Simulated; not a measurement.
# Y/SnS2/Lu: current against voltage, part 2 of 4

What current flows through Y/SnS2/Lu, and is the curve linear and symmetric? The lower electrode is Y hcp(0001), the upper one Lu hcp(0001); the barrier is SnS2 1T layers (two layers in the relaxed core). In the first transport cell, after relaxation, the nearest pair of electrode and barrier is Y–S at 2.57 Å, along the normal, at the lower face and Lu–S at 2.52 Å, along the normal, at the upper one. All share a net of side 3.66 Å, which strains the lower electrode by +0.0 %, the upper one by +4.0 % and the barrier by -0.5 %, against typed lattice constants near PBE's. The first steps treat the bulk electrodes alone.

PBE+D3(BJ) DFT, plane waves, PAW files (the session's first sound run).

So far: Starting point; The strained electrode, electrode Y hcp(0001); The strained electrode, electrode Lu hcp(0001).

### 4. Relaxing the interfaces

System of this step: Y/SnS2/Lu. The cell holds 14 atoms: 4 Y, 4 S, 2 Sn and 4 Lu. Its edges and angles: a = 3.660 Å, b = 3.660 Å, c = 47.142 Å, α = 90.0°, β = 90.0°, γ = 120.0°. Vacuum lies along c.

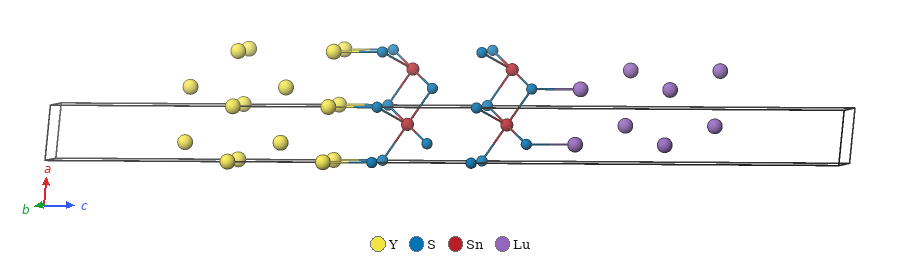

The cell of this step (yttrium yellow, sulfur blue, tin red, lutetium purple). Bonds to atoms that aren't drawn are left out. 2×1×1 cells are drawn. Some periodic images of atoms are drawn too.

The starting distances are typed guesses, too rough for a quantity that is exponential in distance. A short slab in vacuum serves: only the barrier and the layers next to it are taken over, and later cells can add or drop layers in the barrier's middle. The dipole correction removes the field that unlike faces would set up across the vacuum. Dispersion is added because the sheets are held by van der Waals forces.

input.yaml

```yaml
crystal:
  lattice:
    - [3.66, 0.0, 0.0]
    - [-1.83, 3.1696529779, 0.0]
    - [0.0, 0.0, 47.1415653409]
  atoms:
    - { symbol: "Y", position: [0.33333333, 0.66666667, 0.1697016198] }
    - { symbol: "Y", position: [0.0, 0.0, 0.2298396314] }
    - { symbol: "Y", position: [0.33333333, 0.66666667, 0.2899776429] }
    - { symbol: "Y", position: [0.0, 0.0, 0.3501156544] }
    - { symbol: S, position: [0.0, 0.0, 0.4116324916] }
    - { symbol: Sn, position: [0.66666667, 0.33333333, 0.4430272913] }
    - { symbol: S, position: [0.33333333, 0.66666667, 0.474422091] }
    - { symbol: S, position: [0.0, 0.0, 0.5367874362] }
    - { symbol: Sn, position: [0.66666667, 0.33333333, 0.5681822359] }
    - { symbol: S, position: [0.33333333, 0.66666667, 0.5995770356] }
    - { symbol: Lu, position: [0.33333333, 0.66666667, 0.6610938728] }
    - { symbol: Lu, position: [0.66666667, 0.33333333, 0.7174953752] }
    - { symbol: Lu, position: [0.33333333, 0.66666667, 0.7738968777] }
    - { symbol: Lu, position: [0.66666667, 0.33333333, 0.8302983802] }
kpoints:
  mp_grid: { grid: [8, 8, 1] }
scf:
  occupations: { method: fermi_dirac, width: 0.1 }
  max_iter: 150
hamiltonian:
  xc: pbe
  dispersion: d3bj
efield:
  axis: 3
  dipole_correction: true
relax:
  f_tol: 0.04
  max_steps: 60
output:
  forces: true
```

Launch:

```sh
$ dft run input.yaml --threads 4 --pin off --max-ram 16384MiB --backend cpu --events-out ev --progress --plain --runs-dir out
```

Numbers of over 12 decimals in the logs are rounded to 6 here.

The log of the run:

```text
[...]
Crystal: 14 atoms, lattice volume = 546.886 Å³
Basis set: ecut = 420 eV, 10573 PW (Γ), exchange–correlation on 50×50×640 points (8 copies of the dense FFT grid, shifted against one another)
Bands: 118, of which v1, the nominal top of the filled ones, is band 98 counted from 1 (97 counted from 0)
Symmetry: 6 space group operations
[...]
k-points: 10 of 64 (time reversal used)
[...]
SCF iter   1: F=—  HF=-89987.599448 eV  |F-HF|=—  |Δ(HF+E_count)|=         —  Δρ=1.47e-2  dr2=3.51e2  ethr=1.77e-3  p=0.018 e·Å  D=6.03e-3 V/Å  ΔV_dip=-0.28 eV  dr2_dipole=4.69e2  V_vac-E_F(+/−)=3.23/3.53 eV  ⟨swp⟩=10.0  Hψ=5821  notcnv=0
efield: sawtooth ramp at fractional position 0.9500 (placed from the atoms, in the widest stretch of the axis that holds none; the zero of the levels goes with the place), width 0.1000; the density the first Hamiltonian is built on has a dipole p = 0.018 e·Å; the dipole correction subtracts the counter field D = 6.03e-3 V/Å, which shifts the + side's vacuum level by -0.28 eV against the − side's; the planar-averaged density in the ramp window peaks in size at 1.9e-4 e/Å³
[...]
SCF iter   2: F=—  HF=-89986.698171 eV  |F-HF|=—  |Δ(HF+E_count)|=   9.01e-1  Δρ=7.66e-3  dr2=6.71e1  ethr=1.77e-3  p=-0.038 e·Å  D=-1.26e-2 V/Å  ΔV_dip=0.59 eV  dr2_dipole=1.03e2  V_vac-E_F(+/−)=3.42/2.82 eV  ⟨swp⟩=4.4  Hψ=1748  notcnv=0
[...]
SCF iter   9: F=-89986.468795 eV  HF=-89986.468826 eV  |F-HF|=3.13e-5  |Δ(HF+E_count)|=   6.98e-7  Δρ=2.99e-5  dr2=1.90e-5  ethr=2.04e-8  p=-0.000 e·Å  D=-1.44e-5 V/Å  ΔV_dip=0.00 eV  dr2_dipole=5.23e-6  V_vac-E_F(+/−)=3.36/3.35 eV  ⟨swp⟩=4.8  Hψ=6895  notcnv=0
WARN: efield: at this solve's end the planar-averaged density reaches 7.56e-5 e/Å³ inside the ramp window [0.9288, 0.0712] (bound 1e-5 e/Å³); the window's nearer edge stands 4.64 Å from this solve's nearest atom along the axis. Its work functions, free energy, forces, stress, dipole, levels and responses can be off, and this figure does not tell by how much. A short vacuum, a low `basis.ecutwfc` or `basis.ecutrho_ratio` and negative occupations (`scf.occupations.method`) can put density there. See the manual's quickstart, § The vacuum guard
SCF 1 converged in 9 iterations: F = -89986.468795 eV  dr2 = 1.90e-5
[...]
relax step   1: F+E_penalty+E_count = -89986.46879467 eV  Δ(F+E_penalty+E_count) = +0.000e0 eV  max|allowed force component| = 1.721e0 eV/Å  Δτ_max = 0.0000 Å  (9 SCF iters, dr2 threshold 4.00e-5 eV, accepted)
[...]
SCF iter   1: F=—  HF=-89987.175257 eV  |F-HF|=—  |Δ(HF+E_count)|=         —  Δρ=7.07e-3  dr2=1.20e1  ethr=3.10e-3  p=-0.000 e·Å  D=-1.37e-5 V/Å  ΔV_dip=0.00 eV  dr2_dipole=4.53e-2  V_vac-E_F(+/−)=3.41/3.41 eV  ⟨swp⟩=7.0  Hψ=3413  notcnv=0
efield: sawtooth ramp at fractional position 0.9500 (handed on by an earlier solve), width 0.1000; the density the first Hamiltonian is built on has a dipole p = -0.000 e·Å; the dipole correction subtracts the counter field D = -1.37e-5 V/Å, which shifts the + side's vacuum level by +0.00 eV against the − side's; the planar-averaged density in the ramp window peaks in size at 5.9e-5 e/Å³
[...]
SCF iter   2: F=—  HF=-89986.967757 eV  |F-HF|=—  |Δ(HF+E_count)|=   2.08e-1  Δρ=4.11e-3  dr2=5.14e-1  ethr=3.10e-3  p=-0.001 e·Å  D=-2.17e-4 V/Å  ΔV_dip=0.01 eV  dr2_dipole=4.28e-2  V_vac-E_F(+/−)=3.26/3.25 eV  ⟨swp⟩=4.0  Hψ=1815  notcnv=0
[...]
SCF iter   7: F=-89986.929989 eV  HF=-89986.930037 eV  |F-HF|=4.85e-5  |Δ(HF+E_count)|=   1.65e-5  Δρ=6.54e-5  dr2=6.78e-5  ethr=5.10e-8  p=0.001 e·Å  D=2.92e-4 V/Å  ΔV_dip=-0.01 eV  dr2_dipole=2.93e-6  V_vac-E_F(+/−)=3.32/3.34 eV  ⟨swp⟩=5.2  Hψ=6886  notcnv=0
[...]
SCF 2 converged in 7 iterations: F = -89986.929989 eV  dr2 = 6.78e-5
relax step   2: F+E_penalty+E_count = -89986.92998878 eV  Δ(F+E_penalty+E_count) = -4.612e-1 eV  max|allowed force component| = 5.586e-1 eV/Å  Δτ_max = 0.1938 Å  (7 SCF iters, dr2 threshold 1.00e-4 eV, accepted)
SCF iter   1: F=—  HF=-89987.102989 eV  |F-HF|=—  |Δ(HF+E_count)|=         —  Δρ=9.20e-3  dr2=1.73e1  ethr=3.10e-3  p=0.001 e·Å  D=2.92e-4 V/Å  ΔV_dip=-0.01 eV  dr2_dipole=4.80e-3  V_vac-E_F(+/−)=3.34/3.36 eV  ⟨swp⟩=6.9  Hψ=4631  notcnv=0
[...]
SCF iter   9: F=-89986.810945 eV  HF=-89986.810949 eV  |F-HF|=3.88e-6  |Δ(HF+E_count)|=   8.59e-6  Δρ=2.26e-5  dr2=7.47e-6  ethr=9.95e-9  p=0.001 e·Å  D=2.53e-4 V/Å  ΔV_dip=-0.01 eV  dr2_dipole=6.80e-7  V_vac-E_F(+/−)=3.33/3.34 eV  ⟨swp⟩=5.0  Hψ=6695  notcnv=0
[...]
SCF 3 converged in 9 iterations: F = -89986.810945 eV  dr2 = 7.47e-6
[...]
relax step   3: F+E_penalty+E_count = -89986.81094483 eV  Δ(F+E_penalty+E_count) = +1.190e-1 eV  max|allowed force component| = 1.621e0 eV/Å  Δτ_max = 0.1943 Å  (9 SCF iters, dr2 threshold 1.95e-5 eV, rejected (line search))
[...]
relax step   4: F+E_penalty+E_count = -89987.00092138 eV  Δ(F+E_penalty+E_count) = -7.093e-2 eV  max|allowed force component| = 1.543e-1 eV/Å  Δτ_max = 0.0941 Å  (12 SCF iters, accepted)
[...]
relax step   5: F+E_penalty+E_count = -89987.01252610 eV  Δ(F+E_penalty+E_count) = -1.160e-2 eV  max|allowed force component| = 8.361e-2 eV/Å  Δτ_max = 0.0973 Å  (10 SCF iters, dr2 threshold 1.82e-6 eV, accepted)
[...]
SCF iter  11: F=-89987.015702 eV  HF=-89987.015702 eV  |F-HF|=4.45e-8  |Δ(HF+E_count)|=   4.30e-8  Δρ=1.29e-6  dr2=4.77e-8  ethr=5.10e-11  p=0.001 e·Å  D=3.29e-4 V/Å  ΔV_dip=-0.02 eV  dr2_dipole=9.22e-11  V_vac-E_F(+/−)=3.34/3.35 eV  ⟨swp⟩=6.1  Hψ=6003  notcnv=0
[...]
SCF 6 converged in 11 iterations: F = -89987.015702 eV  dr2 = 4.77e-8
relax step   6: F+E_penalty+E_count = -89987.01570186 eV  Δ(F+E_penalty+E_count) = -3.176e-3 eV  max|allowed force component| = 2.930e-2 eV/Å  Δτ_max = 0.0676 Å  (11 SCF iters, accepted)
SCF converged after 11 iterations
Free energy (F): -89987.015702 eV
[...]
Internal energy: -89986.397646 eV  (E = F + TS)
E sigma→0 (E₀):  -89986.706674 eV
Entropy (-TS):   -0.618056 eV (-44.147 meV/atom)
Fermi energy:    6.253754 eV
Dipole field:    D = 0.000322 V/Å  (p = 0.000972 e·Å, saw-weighted, corrected)
Work function:   Φ+ = 3.3350 eV   Φ− = 3.3501 eV
Levels:          The Fermi level and band energies are counted from a zero that moves with the ramp; work functions are not
Vacuum region:   at the solve's end the planar-averaged density reaches 3.73e-5 e/Å³ inside the ramp window [0.9288, 0.0712] (bound 1e-5 e/Å³)
[...]
--- Forces (eV/Å), atoms counted from 1 ---
  atom   1  Y      0.00000000     0.00000000     0.00261812
  atom   2  Y      0.00000000    -0.00000000     0.00440435
  atom   3  Y      0.00000000     0.00000000     0.00344783
  atom   4  Y     -0.00000000    -0.00000000    -0.02320938
  atom   5  S      0.00000000     0.00000000     0.02838423
  atom   6  Sn     0.00000000    -0.00000000     0.00093329
  atom   7  S      0.00000000    -0.00000000    -0.01261742
  atom   8  S      0.00000000     0.00000000     0.01186381
  atom   9  Sn     0.00000000     0.00000000     0.00042916
  atom  10  S      0.00000000    -0.00000000    -0.02929987
  atom  11  Lu    -0.00000000    -0.00000000     0.02657601
  atom  12  Lu     0.00000000     0.00000000    -0.00888189
  atom  13  Lu     0.00000000    -0.00000000    -0.00011862
  atom  14  Lu     0.00000000     0.00000000    -0.00449666
  max |Σ_I F_I| component: 3.30e-5 eV/Å
--- Relaxed structure (6 steps of the walk, 5 accepted, 0 SCFs on fresh bases) ---
  F+E_penalty+E_count = -89987.01570186 eV   max|allowed force component| = 2.930e-2 eV/Å
  atoms:
    - { symbol: Y, position: [0.333333, 0.666667, 0.177283] }
    - { symbol: Y, position: [-1.0517337728900698e-17, 2.0407912507331977e-17, 0.235358] }
    - { symbol: Y, position: [0.333333, 0.666667, 0.295029] }
    - { symbol: Y, position: [-1.2046165874541886e-17, 1.997110446572021e-17, 0.354840] }
    - { symbol: S, position: [-2.5543716959241908e-17, 1.611466129866307e-17, 0.409350] }
    - { symbol: Sn, position: [0.666667, 0.333333, 0.444629] }
    - { symbol: S, position: [0.333333, 0.666667, 0.475819] }
    - { symbol: S, position: [-2.3321597944795522e-17, 1.6749552445647747e-17, 0.535659] }
    - { symbol: Sn, position: [0.666667, 0.333333, 0.566856] }
    - { symbol: S, position: [0.333333, 0.666667, 0.602203] }
    - { symbol: Lu, position: [0.333333, 0.666667, 0.655756] }
    - { symbol: Lu, position: [0.666667, 0.333333, 0.712199] }
    - { symbol: Lu, position: [0.333333, 0.666667, 0.768043] }
    - { symbol: Lu, position: [0.666667, 0.333333, 0.823023] }
```

The job ended after 2.4 min (4 threads of Arm Neoverse V1, shared host; peak memory 1.8 GiB; 9.7 min of CPU time).

Step by step:

| step | energy less that of the first step (eV) | largest force component (eV/Å) |
| --- | --- | --- |
| 1 | 0.0000 | 1.7207 |
| 2 | -0.4612 | 0.5586 |
| 3 | -0.3422 | 1.6207 |
| 4 | -0.5321 | 0.1543 |
| 5 | -0.5437 | 0.0836 |
| 6 | -0.5469 | 0.0293 |

Relaxation step 3 was tried and not accepted.

The run keeps the 6 symmetry operations that it works with, so distortions that break them were not tested.

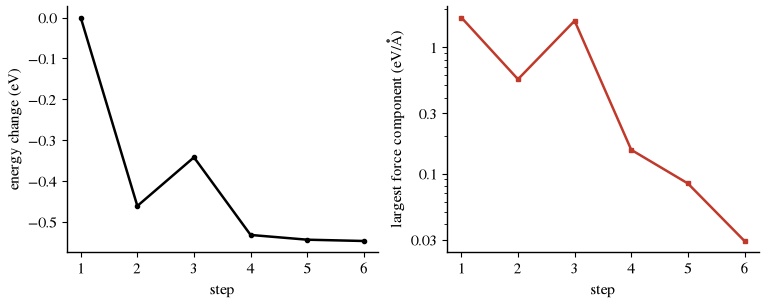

Energy and largest force along the relaxation.

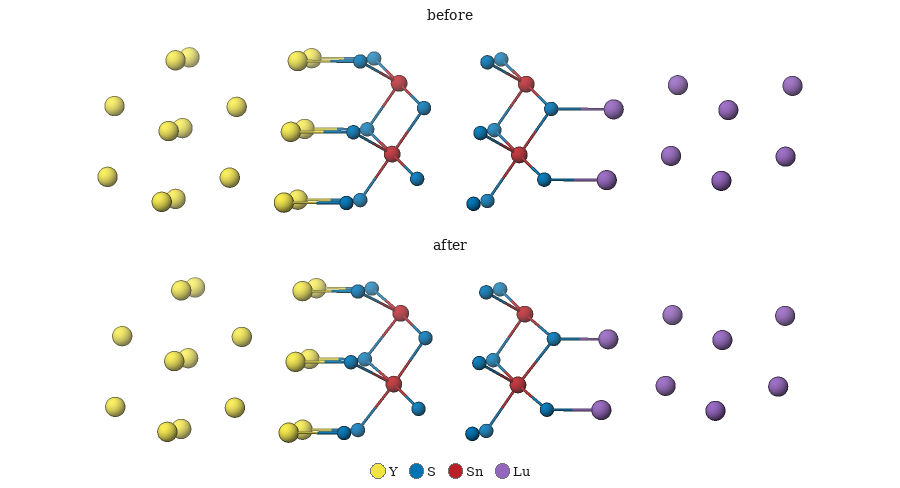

The structure before and after the relaxation, drawn at the same scale. Bonds to atoms that aren't drawn are left out.

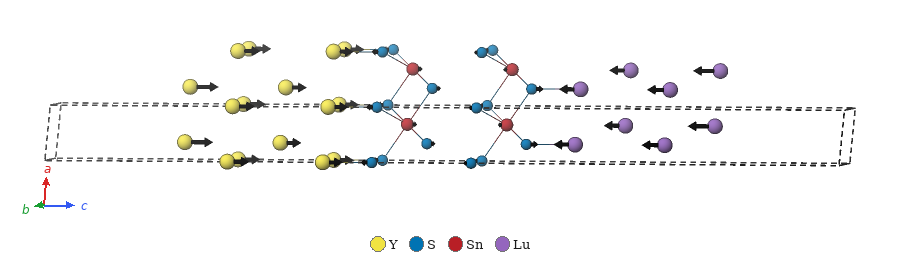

Displacements in the relaxation, exaggerated; the longest in the cell stands for 0.36 Å. Bonds to atoms that aren't drawn are left out. 2×1×1 cells are drawn. Some periodic images of atoms are drawn too.

The atoms that moved most (Å):

| atom | dx | dy | dz | length |
| --- | --- | --- | --- | --- |
| Y1 | 0.000 | 0.000 | 0.357 | 0.357 |
| Lu14 | 0.000 | 0.000 | -0.343 | 0.343 |
| Lu13 | 0.000 | 0.000 | -0.276 | 0.276 |
| Y2 | 0.000 | 0.000 | 0.260 | 0.260 |
| Lu11 | 0.000 | 0.000 | -0.252 | 0.252 |
| Lu12 | 0.000 | 0.000 | -0.250 | 0.250 |
| Y3 | 0.000 | 0.000 | 0.238 | 0.238 |
| Y4 | 0.000 | 0.000 | 0.223 | 0.223 |

This step gave:

| Property | Result |
| --- | --- |
| free energy | -89987.0157 eV |
| Fermi energy | 6.254 eV |

The largest force component on a free atom ends at 0.029 eV/Å. At one or more of this run's solves the program warned of density in the dipole ramp over its bound, where dipole, forces and levels can be off.

(Continued in part 3 of 4.)

[Logs are printed without paths, hosts, clocks, repeated set-up lines and the standing remarks that a program may print on its own settings, such as how far it seeks lower states.]

[Hosts, paths, dates, database ids (printed as entryN), source tags and the programs' standing remarks are cut or masked in the printed files.]
